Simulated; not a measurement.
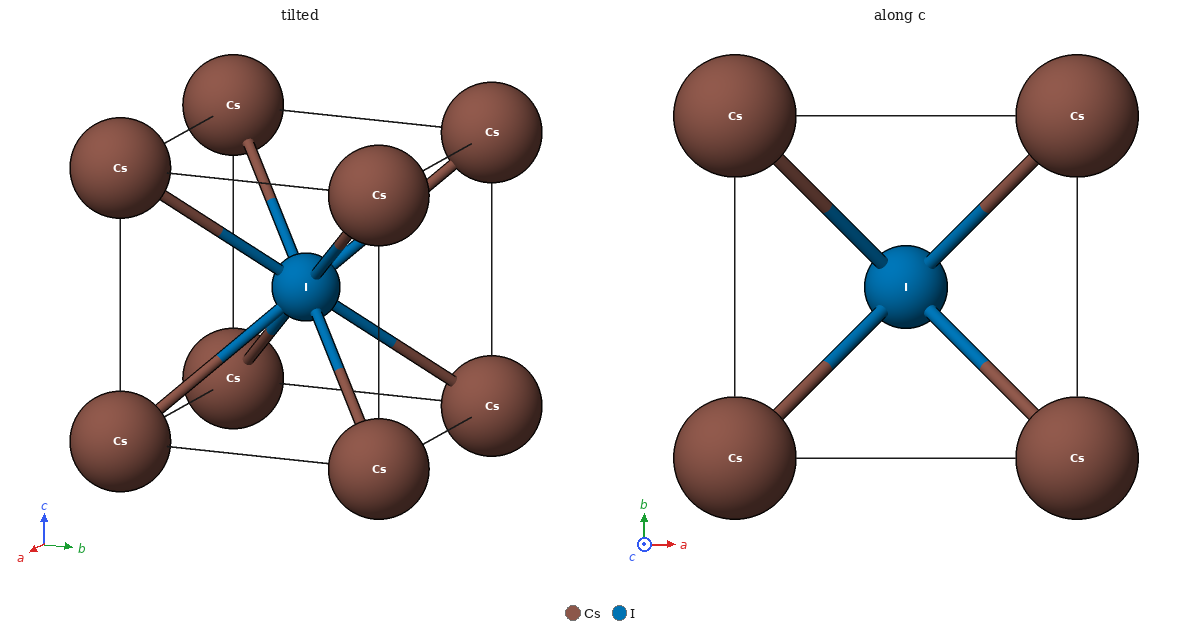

Structure drawing (ball-and-stick), viewed slightly off an axis and along the c axis. The simulation cell is outlined; an atom on or near a face, edge or corner is repeated at each equivalent position.

Full input:
```yaml
crystal:
  lattice:
    - [4.7268621301, 0.0, 0.0]
    - [0.0, 4.7268621301, 0.0]
    - [0.0, 0.0, 4.7268621301]
  atoms:
    - { symbol: Cs, position: [0.0, 0.0, 0.0] }
    - { symbol: I, position: [0.5, 0.5, 0.5] }
basis:
  ecutwfc: 420
  ecutrho_ratio: 4
kpoints:
  mp_grid: { grid: [8, 8, 8] }
hamiltonian:
  xc: pbe
scf:
  occupations: { method: gaussian, width: 0.05 }
output:
  forces: true
  stress: true
  eigenvalues: true
  write_density: true
  write_potential: true
  elf: true
  volumetric_format: npy
```
Run as:
```sh
dft run input.yaml --threads 2 --pin off --max-ram 2662MiB --backend cpu --events-out ev --progress --plain --runs-dir out
```

Method used: DFT PBE, scalar-relativistic, plane waves, PAW. It ran with a plane-wave cutoff of 420 eV, k-points on an 8×8×8 grid, Gaussian smearing of 0.05 eV, no spin polarisation.

Q: What is the electronic character?

A: An insulator at this level, with a gap of 3.58 eV on the k-mesh (the true edges may lie between mesh points, so the gap can be somewhat smaller).

Q: How far is the cell from zero pressure?

A: The computed pressure is -0.3 GPa (stretched: it would shrink).

Origin of the cell: a structure type known for this compound. The cell was then strained or its atoms displaced on purpose. The program was used for an electronic-structure calculation on it.
